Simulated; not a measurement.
A series of calculations on Te32Pb33

Part 1: Relaxation

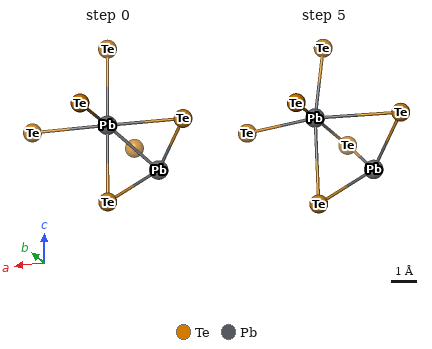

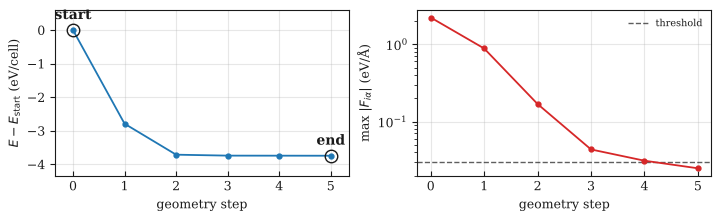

First and last geometry of a relaxation of a defect cell of composition Te32Pb33 (cell charge +2), with the history of the run. A ball-and-stick model of the atoms within 4.2 Å of the atom that moves most (axes of the cell of the calculation (origin shifted)), seen from a free direction.

Theory: DFT, PBEsol, PAW, plane waves. (plane-wave cutoff 420 eV; k-point mesh 1 × 1 × 1; mesh shifted by (0.25, 0.25, 0.25); no spin polarisation; atoms relaxed in a fixed cell; force threshold 0.03 eV/Å; at most 80 steps)

Question: Read the history and describe the run.

Answer: It converged. A Pb atom moves most: 0.45 Å along [1 1 1]. Largest moves by element: Pb 0.45 Å, Te 0.30 Å. The cell doesn't change. Some distances before and after: Pb–Pb 2.781 → 3.182 Å, Pb–Te 3.232 → 3.626 Å, Pb–Te 3.239 → 3.611 Å, Pb–Te 2.747 → 3.017 Å. Bond angles that change, for instance: Te–Pb–Te 88.6° → 99.2°, Te–Pb–Te 90.1° → 99.2°. Over 5 geometry steps the energy falls by 3.744 eV per cell of the calculation. Largest force component: 2.2 eV/Å at the start, 0.025 eV/Å at the end. Cost: 6.9 s on 1 × NVIDIA GB200 with 8 threads of Arm Neoverse-V2, peak memory 2.2 GiB.

Limits of the set-up: the cell is charged, on a uniform background, and energies carry no finite-size correction.

Part 2: Relaxation

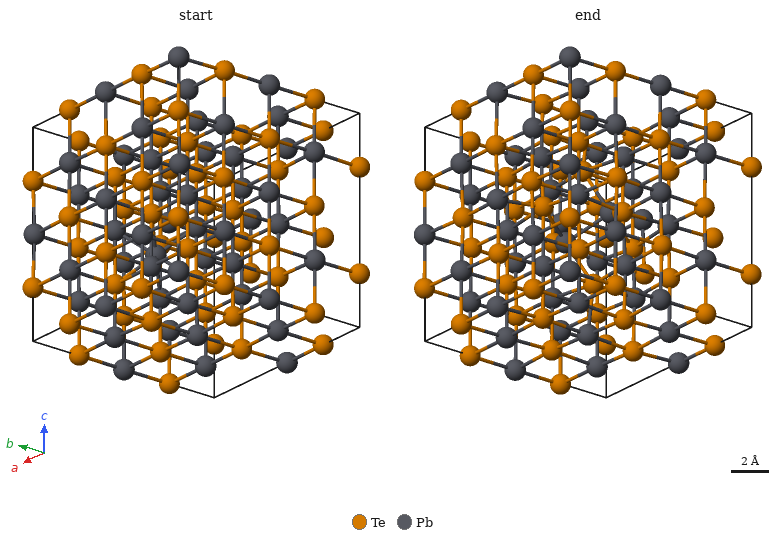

The structure of a defect cell of composition Te32Pb33 before (left) and after (right) a relaxation, at one scale.

Style: ball-and-stick. Shown: the cell of the calculation (origin shifted), from a free direction.

Method: DFT, PBEsol, PAW, plane waves. Settings: plane-wave cutoff 420 eV; k-point mesh 1 × 1 × 1; mesh shifted by (0.25, 0.25, 0.25); no spin polarisation; atoms relaxed in a fixed cell; force threshold 0.03 eV/Å; at most 80 steps.

> Describe what moved and what it gained.

The largest move is that of a Pb atom, 1.48 Å along [−1 −1 1]. By element the largest moves are Pb 1.48 Å, Te 0.44 Å. The cell doesn't change. Among the contacts that change: Pb–Te 2.813 → 4.047 Å, Pb–Te 3.169 → 4.364 Å, Pb–Te 3.176 → 4.347 Å, Pb–Te 3.230 → 4.364 Å. Near contacts open, among them: Pb–Te (2.81 → 4.05 Å). Bond angles that change, for instance: Pb–Te–Pb 179.2° → 140.2°, Pb–Te–Pb 178.8° → 144.1°, Te–Pb–Pb 126.5° → 93.5°. After 10 geometry steps the energy has fallen by 3.888 eV per cell of the calculation. The largest force component goes from 1.9 to 0.015 eV/Å. Cost: 13 s on 1 × NVIDIA GB200 with 8 threads of Arm Neoverse-V2, peak memory 2.2 GiB.

Part 3: Defect

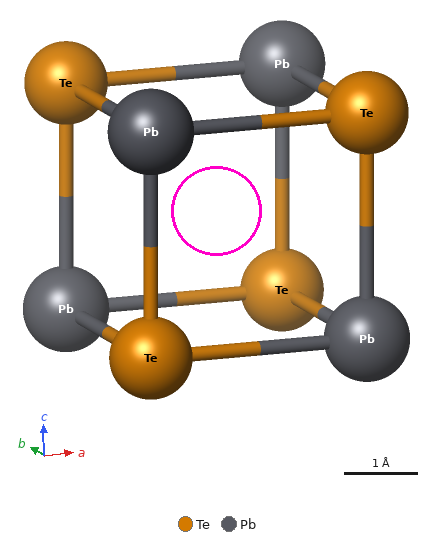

Perfect TePb. Style: ball-and-stick. Shown: the atoms within 3.8 Å of one point, slightly off an axis.

Method: DFT, PBEsol, PAW, plane waves. Set-up: plane-wave cutoff 420 eV; k-point mesh 1 × 1 × 1; mesh shifted by (0.25, 0.25, 0.25); no spin polarisation. Fermi-Dirac smearing of 0.01 eV. A uniform background neutralises the charged cell. The axes drawn are those of the host's conventional cell.

An extra lead atom is put between the host's atoms (an interstitial) at the ringed place, in charge state +2. The supercell has 64 sites, and the atoms are relaxed at the host's cell.

### How do the neighbours respond?

The Pb atom starts at a place that has, in the undisturbed host, about 4 Te at 2.79 Å, 4 Pb at 2.79 Å around it and ends with 4 Te at 3.02 to 3.06 Å, 4 Pb at 3.18 to 3.21 Å. Of the host's atoms, a lead atom moves furthest from its site, by 0.46 Å. The Pb atom itself moves about 0.06 Å from where it was put, the exact value depending on how a shift of the host is counted.

The relaxed defect, seen from the same direction:

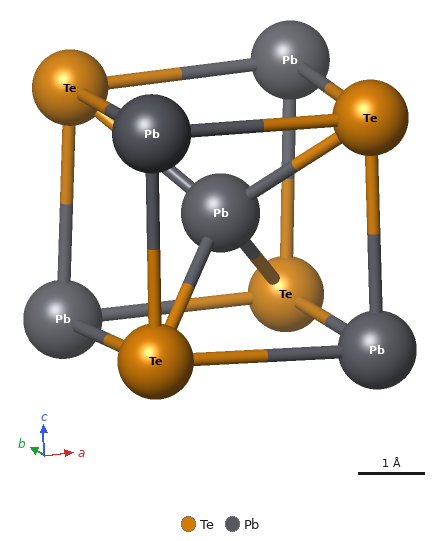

Limits of the set-up: the cell is charged, on a uniform background, and energies carry no finite-size correction.

Part 4: Defect

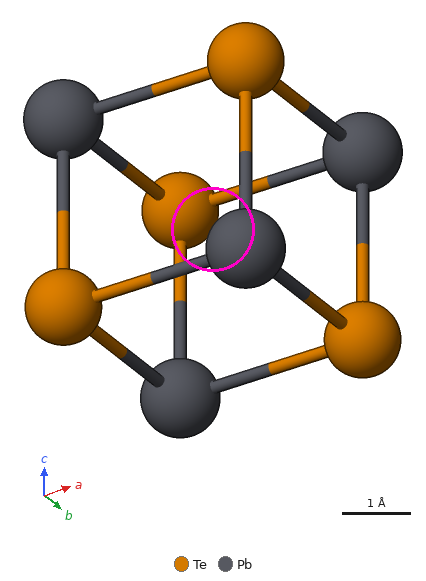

Perfect TePb. Style: ball-and-stick. Shown: the atoms within 3.8 Å of one point, from a free direction.

All numbers below come from DFT, PBEsol, PAW, plane waves. (plane-wave cutoff 420 eV; k-point mesh 1 × 1 × 1; mesh shifted by (0.25, 0.25, 0.25); no spin polarisation) Fermi-Dirac smearing of 0.01 eV. The axes drawn are those of the host's conventional cell.

An extra lead atom is put between the host's atoms (an interstitial) at the ringed place, in charge state 0. The supercell has 64 sites, and the atoms are relaxed at the host's cell.

**How do the neighbours respond?**

The Pb atom starts at a place that has, in the undisturbed host, about 4 Te at 2.79 Å, 4 Pb at 2.79 Å around it and ends with 3 Te at 2.99 Å, 4 Pb at 3.00 to 3.43 Å. Of the host's atoms, a lead atom moves furthest from its site, by 1.50 Å. The Pb atom itself moves about 1.26 Å from where it was put, the exact value depending on how a shift of the host is counted.

The relaxed defect, seen from the same direction:

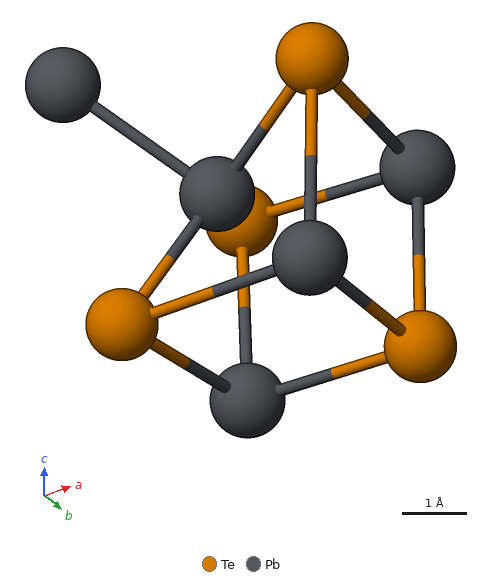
